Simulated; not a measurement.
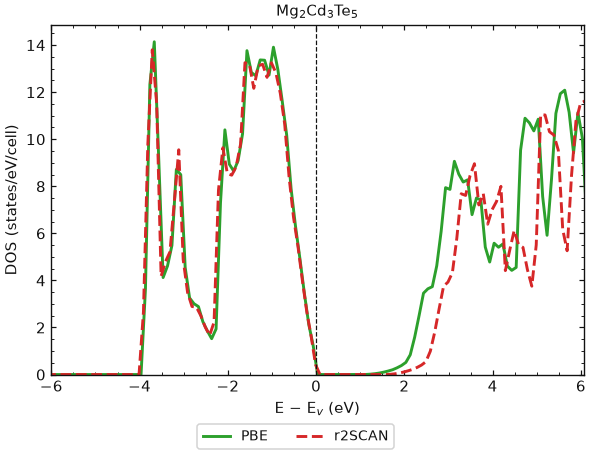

Total densities of states of Mg2Cd3Te5, space group R3m, 10 atoms in the cell, by two methods on the same cell. Each is counted from its own valence-band top.

Question: How do the methods compare?

Answer: PBE gives a gap of 1.07 eV and r2SCAN gives a gap of 1.57 eV.

Settings. PBE: DFT PBE, scalar-relativistic, plane waves, PAW, no spin polarisation, 6×6×6 k mesh, 420 eV cutoff, Gaussian smearing of 0.02 eV. r2SCAN: DFT r2SCAN, scalar-relativistic, plane waves, PAW, no spin polarisation, 6×6×6 k mesh, 500 eV cutoff.

The structure is an invented one, so it need not be a known or stable phase. Spin-orbit coupling is left out, which matters for Te.

Timing: of two timed runs behind this (inputs of 10 atoms), the shorter took 3.4 min of wall time and the longer 6.2 min, on 4 threads of Intel Xeon Platinum 8259CL (Skylake/Cascade Lake). The hosts were shared, and the program was a development build.
